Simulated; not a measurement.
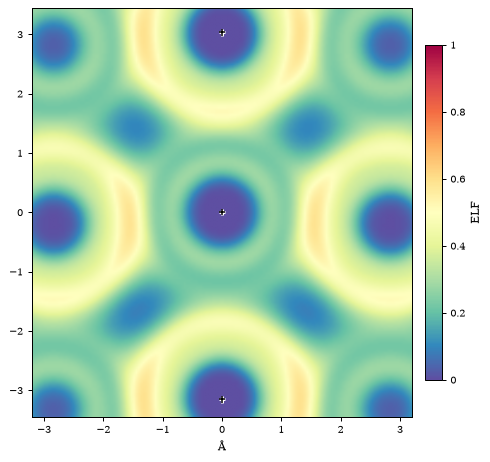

The ELF on a plane through atoms (crosses mark nuclei in the plane).

These are results of DFT, PBE, plane-wave PAW, default files, scalar-relativistic, not measurements.

Candidates:
A. InSb, a = 5.36 Å, b = 5.71 Å, c = 3.09 Å, α = 90.00°, β = 90.00°, γ = 90.00°. Space group Pmmn; computed pressure about 12 GPa in this cell.
B. TaC, a = 3.17 Å, b = 3.17 Å, c = 4.58 Å, α = 90.00°, β = 90.00°, γ = 90.00°. Space group I4/mmm; computed pressure about −9 GPa in this cell; the program warned that a starting moment wasn't kept; spin-polarised, but the moments vanished.
C. Si2W, a = 3.21 Å, b = 3.21 Å, c = 7.91 Å, α = 90.00°, β = 90.00°, γ = 90.00°. Space group I4/mmm.

Which system is this?

Answer. Candidate A: InSb on the (101) plane of the conventional cell, which holds In and Sb. In–Sb (3.03 Å): the ELF is about 0.45 at the midpoint: no shared electron pair shows on this line. In–Sb (3.16 Å): the ELF is about 0.35 at the midpoint (no localised pair shows between them).

Timing: 3 timed runs behind this (inputs of 2 to 4 atoms) needed 39 to 86 s of wall time each, on one thread of Intel Xeon Platinum 8259CL (Skylake/Cascade Lake). The hosts were shared, and the program was a development build.
